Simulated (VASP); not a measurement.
System: rocksalt CaO, space group Fm-3m, 2 atoms in the primitive cell, relaxed with r2SCAN; cubic a = 4.795 Å. Starting point: PBE, VASP PAW GW set, no spin polarisation, no spin-orbit coupling, 6×6×6 k mesh, 500 eV cutoff, Gaussian smearing of 0.01 eV (VASP 6.6.1). Many-body step: G0W0 with empty bands 82, screening cutoff 120 eV and frequency points 64.

In PBE the smallest gap over these k points is 3.66 eV, with direct gaps of 4.03 eV at X, 4.79 eV at Γ and 8.30 eV at L.

**What does G0W0 give?**

Over the k points that were corrected, the smallest gap goes from 3.66 eV in PBE (Γ to X) to 5.81 eV in G0W0 (Γ to X), a change of +2.15 eV (+59 %). Counted from the valence top, the lowest empty level moves by +2.15 eV at X, +1.52 eV at Γ and +2.81 eV at L; over the 16 points that were corrected the shifts run from +1.52 to +2.81 eV: a spread of 1.29 eV on a mean of 2.36 eV, so one scissor shift doesn't describe this level. The top filled level also moves against the valence top, by −0.16 eV at (−0.33, 0.50, 0.17). Down to 2.6 eV under the top, the filled levels drop by about 0.15 eV more for each eV of depth, so the valence band is stretched by about 15 %.

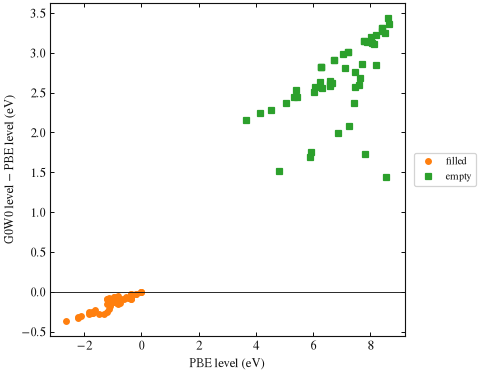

Change of each level from PBE to G0W0 against its PBE energy, both sets counted from their own valence top.

| k point | PBE direct gap (eV) | G0W0 direct gap (eV) |
| --- | --- | --- |
| X | 4.03 | 6.27 |
| Γ | 4.79 | 6.31 |
| L | 8.30 | 11.19 |

Bands, cutoffs and mesh are finite, so these values aren't at the basis limit.
